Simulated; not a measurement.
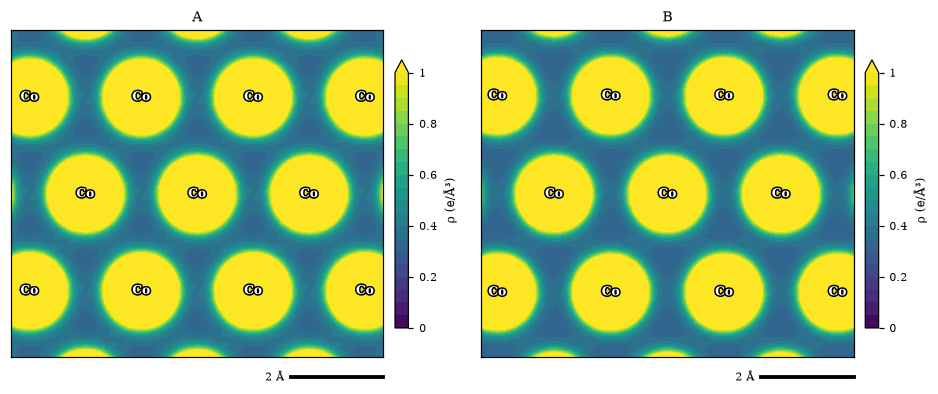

Co. The valence pseudo-density of two cells that differ in size, on the (001) plane of each (indices in the axes of the calculation cell), at one length scale and on one colour scale: B has 10.4 Å³ an atom and A 10.0.

Method: DFT, PBEsol, plane waves (420 eV) with PAW, scalar-relativistic.

In a PAW calculation such maps are meaningful between the atoms, not at the nuclei.

The larger cell:

```cif
data_structure
_symmetry_space_group_name_H-M 'P 1'
_symmetry_Int_Tables_number 1
_cell_length_a 2.4535
_cell_length_b 2.4535
_cell_length_c 2.4535
_cell_angle_alpha 60.000
_cell_angle_beta 60.000
_cell_angle_gamma 60.000
_cell_volume 10.44
loop_
_atom_site_label
_atom_site_type_symbol
_atom_site_fract_x
_atom_site_fract_y
_atom_site_fract_z
_atom_site_occupancy
Co1 Co 0.00000 0.00000 0.00000 1
```

The smaller cell: a = 2.420 Å, b = 2.420 Å, c = 2.420 Å, α = 60.00°, β = 60.00°, γ = 60.00°.

**What changes from the larger cell to the smaller?**

From the larger cell to the smaller, the shortest Co–Co contact goes from 2.45 to 2.42 Å, and the density at its midpoint from 0.36 to 0.39 e/Å³.

Cost: of two timed runs behind this, the shorter took 2.9 s of wall time and the longer 7 s, on 2 threads (processor not recorded). Among them: PBEsol equation of state, 2.9 s. The program was a development build.
